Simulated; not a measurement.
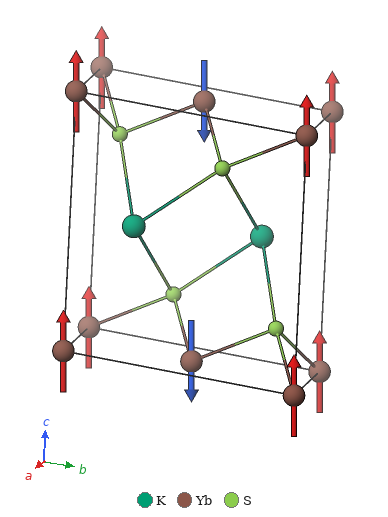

The crystal in a ball-and-stick representation, seen slightly off an axis. The cell (the run's own, in a reduced setting) is outlined; an atom on or near a face, edge or corner is repeated at each equivalent position. Arrows are the site magnetic moments above 0.25 μB (those induced on non-metal atoms are left out); longer means larger, and red and blue are up and down (without spin-orbit coupling the axis itself is arbitrary).

This is the state reached for KYbS2. Electronic-structure method: unnamed code, DFT PBE+U, scalar-relativistic, plane waves, PAW. Parameters: a cutoff energy of 420 eV, k-points about 0.23 Å⁻¹ apart, Gaussian smearing of 0.05 eV, U_eff = 6.00 eV on Yb f, collinear spins.

Q: Classify the order and state the moments.

A: Antiferromagnetic (within this cell). Site moments: 1 Yb +0.9 μB and 1 Yb −0.9 μB. The net spin moment of the whole cell is 0.0 μB.

The cell started as a structure type known for this compound. Earlier steps of the study may have refined or changed the cell and positions. It was run through an electronic-structure code as a DFT input.

Time and hardware: the PBE+U single point behind this (8 atoms in its input) took 78 s of wall time on 2 threads of Intel Xeon Platinum 8488C (Sapphire Rapids), with a peak memory of 2.1 GiB. The host was shared, so the time is rough. The program was a development build.
